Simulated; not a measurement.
```
Hf Ni
1.0
     3.20147    0.00000   -0.26538
     0.00000    4.02366    0.00000
    -1.14102    0.00000    4.97608
Hf Ni
2 2
Direct
  0.36309 0.75000 0.72032
  0.63691 0.25000 0.27968
  0.91793 0.25000 0.83272
  0.08207 0.75000 0.16728
```

Space group P2₁/m; a generated structure, not necessarily the stable one; computed without spin polarisation.

Method: DFT PBEsol, scalar-relativistic, plane waves, PAW.

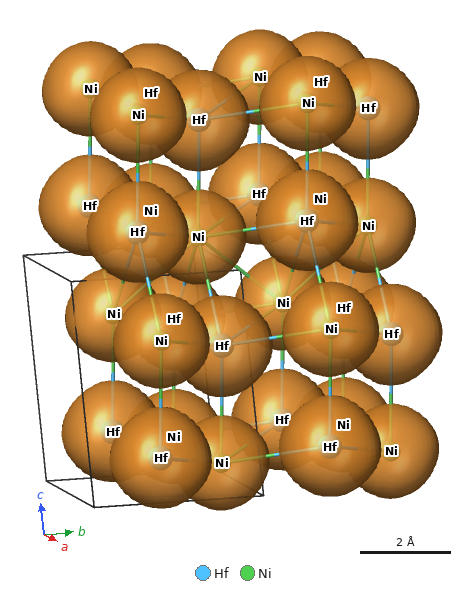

HfNi. Isosurface of the valence charge density (pseudo) at 0.4 e/Å³ (orange), seen slightly off an axis. Sticks mark near contacts.

Core electrons are frozen (PAW), and the valence fields are smoothed inside the atomic spheres.

Question: What does this surface tell about the bonding?

Answer: At this value the density breaks into separate islands; it holds about 90 % of the electrons treated as valence (semicore included). It bridges none of the near contacts. It is pinched off along the shortest Ni–Ni (2.59 Å), Hf–Ni (2.63 Å) and Hf–Ni (2.69 Å) contacts. On the grid the lowest density along these lines, outside the cores, is 0.32 e/Å³ (Ni–Ni, 2.59 Å), 0.33 e/Å³ (Hf–Ni, 2.63 Å) and 0.32 e/Å³ (Hf–Ni, 2.69 Å).

Question: Metal or insulator at this level of theory?

Answer: It has no gap at the Fermi level at this level of theory.

The run behind this (4 atoms in its input) took 38 s on 2 threads of Intel Xeon Platinum 8488C (Sapphire Rapids), with a peak memory of 1.1 GiB. The command was `dft run input.yaml --threads 2 --pin off --max-ram 5120MiB --backend cpu --events-out ev --progress --plain --runs-dir out`. The host was shared with other jobs. The program was a development build.
